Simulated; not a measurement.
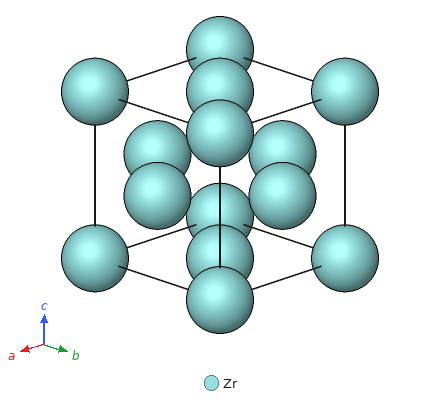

Zr (Fm-3m, No. 225): a calculation's starting geometry; the starting structure was generated, so it need not be a known form of this composition.

Space group Fm-3m (No. 225). a = 4.556 Å, b = 4.556 Å, c = 4.556 Å, α = 90.00°, β = 90.00°, γ = 90.00°
| atom | site | symmetry | x | y | z |
| --- | --- | --- | --- | --- | --- |
| Zr | 4a | m-3m | 0.0000 | 0.0000 | 0.0000 |

**What will a dark-field STEM-like image along [221] show? Simulation: incoherent imaging, intensity Z^1.8 per atom, probe width 0.66 Å, thin sample. Shot noise was added.**

The columns repeat on a centred rectangular net of 1.07 × 3.22 Å (plane group c2mm). All columns are alike (Zr). The shortest distance between visible columns is 1.07 Å in projection. Along the beam the structure repeats every 13.67 Å (by the cell; the image doesn't show it).

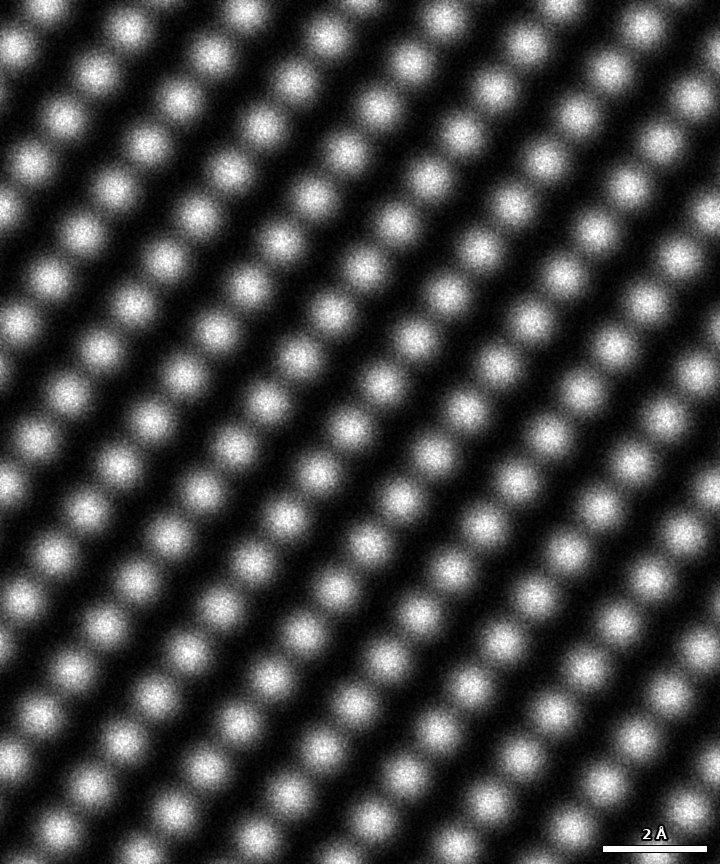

The simulated image.

Time and hardware: the calculation behind this took 2.1 s on 2 threads (processor not recorded). The program was a development build.
